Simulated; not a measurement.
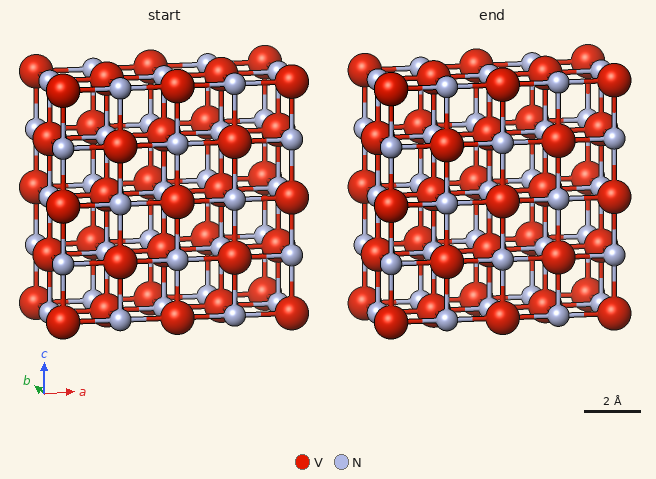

The structure of a crystal of VN (a generated structure, set up in Fm-3m) before (left) and after (right) a relaxation, at one scale.

The picture is a ball-and-stick view of the conventional cell (2 times the calculation's cell), repeated 2 × 1 × 2 with one cell outlined, seen slightly off an axis. Lengths and directions refer to the drawn axes.

Theory: DFT, PAW plane waves, r2SCAN.

Input
```yaml
crystal:
  lattice:
    - [2.10101805, 2.10101805, 0.0]
    - [-2.10101805, 2.10101805, 0.0]
    - [0.0, 0.0, 4.20203609]
  atoms:
    - { symbol: V, position: [0.0, 0.0, 0.0], spin: 1.1 }
    - { symbol: V, position: [0.5, 0.5, 0.5], spin: -1.1 }
    - { symbol: "N", position: [0.0, 0.0, 0.5] }
    - { symbol: "N", position: [0.5, 0.5, 0.0] }
kpoints:
  mp_grid: { grid: [6, 6, 4], shift: [0, 0, 0] }
magnetization:
  spin_polarized: true
scf:
  occupations: { method: gaussian, width: 0.005 }
hamiltonian:
  pseudopotentials: { kind: paw }
  xc: r2scan
basis:
  ecutwfc: 500
output:
  forces: true
  stress: true
  eigenvalues: true
  write_density: true
  write_potential: true
  elf: true
  volumetric_format: npy
relax:
  max_steps: 40
  cell: {}
```

Command:
```bash
dft run input.yaml --threads 1 --pin off --max-ram 2560MiB --backend cpu --events-out ev --progress --plain --runs-dir out
```

**Describe what moved and what it gained.**

Over 5 accepted moves (6 points after the start) the energy falls by 25.2 meV per atom. All forces vanish by symmetry, so only the cell relaxes. Pressure: −9.93 GPa at the start and 0.00 GPa at the end. At 1 point the geometry stayed and the basis and grid were re-selected for the new cell (energy shift of 0.3 meV per atom at most each time). No atom moves by more than 0.005 Å relative to the cell. The drawn cell changes as follows: a = b 4.202 → 4.099 Å (−2.5 %), c 4.202 → 4.231 Å (+0.7 %); the volume changes by −4.2 %. Near-neighbour distances that change, for instance: V1–V1 2.971 → 2.898 Å, V1–N4 2.101 → 2.050 Å, V1–V2 2.971 → 2.946 Å, V1–N3 2.101 → 2.116 Å. The space group (tolerance 0.01 Å) goes from Fm-3m (No. 225) to I4/mmm (No. 139). The run may lie on a higher electronic state than the lowest, so the end point isn't shown to be the ground-state structure.

Limits of the set-up: the k-point mesh is coarse for a cell with partly filled bands.

Cost: the run behind this (4 atoms in its input) took 49 s of wall time on one thread (processor not recorded). The program was a development build.
